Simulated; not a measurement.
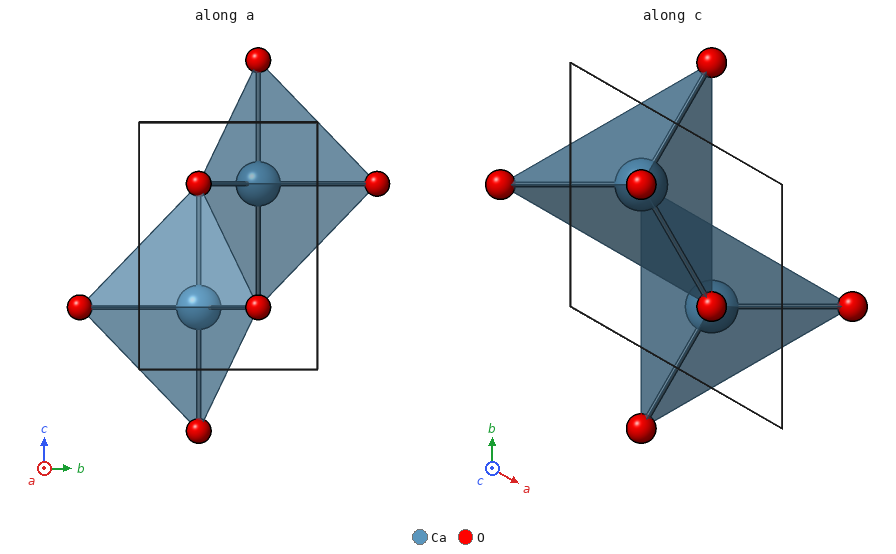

A polyhedral picture of a crystal structure, seen along the a axis and along the c axis. The parallelepiped is the conventional unit cell. Some neighbours outside the box are added.

CaO, space group P6_3/mmc (No. 194), a = 3.97 Å, b = 3.97 Å, c = 4.76 Å, α = 90.00°, β = 90.00°, γ = 120.00°.

Calculation details: DFT, r2SCAN+rVV10, plane waves, PAW; a basis cut at 500 eV, the zone sampled with 6×6×6 points, Fermi-Dirac smearing of 0.03 eV, no spin polarisation.

> Metal or not?

An insulator at this level, with a gap of 3.56 eV, direct.

The structure was taken from a structure type filled with these elements by a generator (whether the compound takes this form wasn't checked). The final geometry of a relaxation with DFT, r2SCAN+rVV10, plane waves, PAW is shown.

Run time: the r2SCAN+rVV10 relaxation behind this (4 atoms in its input) took 15 s (wall time) on 2 threads of AMD EPYC 7R13 (Zen 3), with a peak memory of 0.72 GiB. The host was shared, so the time is rough. The program was a development build.
